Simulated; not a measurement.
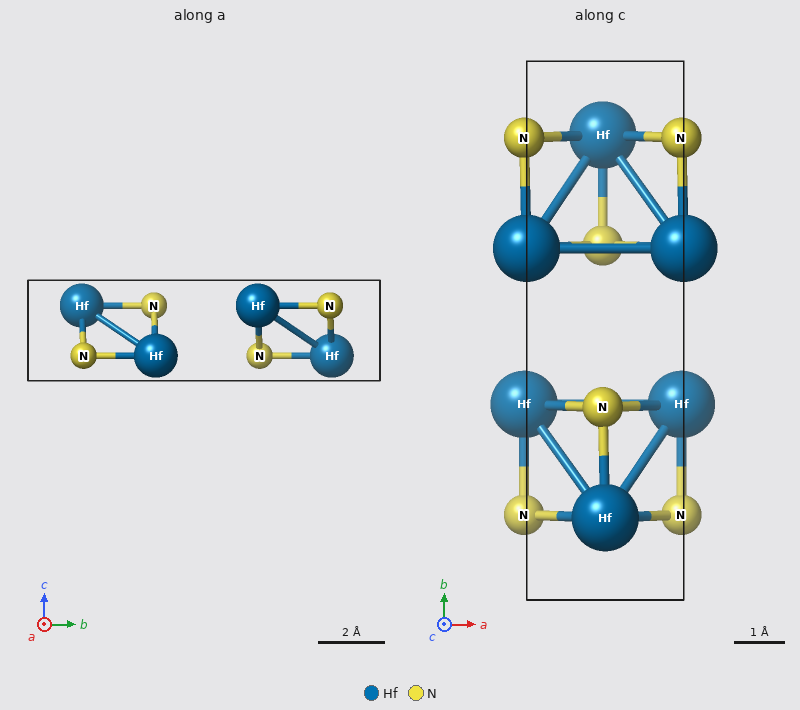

Drawn in the ball-and-stick manner and seen along the a axis and along the c axis. The parallelepiped is the drawn cell (a repeat of the simulation cell).

HfN, a = 3.15 Å, b = 10.80 Å, c = 3.08 Å, α = 90.00°, β = 90.00°, γ = 90.00°.

Theory: DFT PBEsol, scalar-relativistic, plane waves, PAW. Numerical settings: an energy cutoff of 420 eV, k-points about 0.21 Å⁻¹ apart, Gaussian smearing of 0.05 eV, no spin polarisation.

Question: Is it conducting or gapped at this level?

Answer: No gap: in this calculation bands cross the Fermi level.

Question: Would the cell expand or shrink if it could?

Answer: The computed pressure is 0.2 GPa (compressed: it would expand). The stress isn't hydrostatic: its largest component is 1.4 GPa in size.

The initial geometry was a structure type filled with these elements by a generator (whether the compound takes this form wasn't checked). The cell was then strained or its atoms displaced on purpose. It was run through an electronic-structure code as a DFT input.

At this level of theory the cell isn't at rest (forces up to 0.7 eV/Å), so its distances can differ from those at equilibrium, the more so the softer the solid.

Run time: the PBEsol single point behind this (4 atoms in its input) took 29 s on 4 threads (processor not recorded). The program was a development build.
